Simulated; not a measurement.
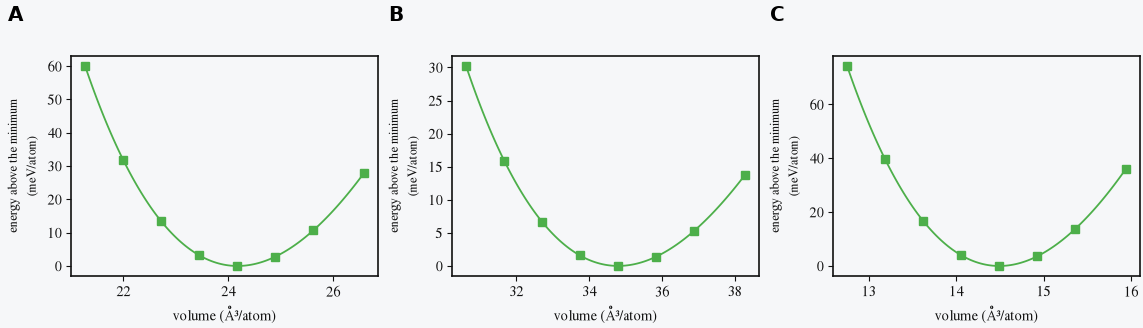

Each panel shows the energy above the minimum against volume for one of these solids: BeS, F-43m (No. 216); GeCl₂, Fm-3m (No. 225); NaI, Fm-3m (No. 225).

Computed with an electronic-structure code: third-order Birch-Murnaghan fit to density functional energies at scaled volumes of the given relaxed cell, shape and atoms relaxed at each volume (as far as symmetry leaves them free); energies count from the fitted minimum; plane waves with PAW datasets, Γ-centred k mesh. Level: PBE, no spin polarisation.

Q: Match the panels to the solids.

A: A is GeCl₂ (energy above the minimum from 0.0 meV/atom to 60.0 meV/atom, V0 24.18 Å³/atom, B0 43.9 GPa); B is NaI (energy above the minimum from 0.0 meV/atom to 30.2 meV/atom, V0 34.79 Å³/atom, B0 15.1 GPa); C is BeS (energy above the minimum from 0.0 meV/atom to 74.2 meV/atom, V0 14.49 Å³/atom, B0 92.9 GPa).

Run times: 24 of the runs behind this (inputs of 2 to 3 atoms) took 0.56 to 5.1 s of wall time each (median 1.3 s), on one thread of various AMD EPYC and Arm Neoverse processors. The hosts were shared, and the program was a development build.
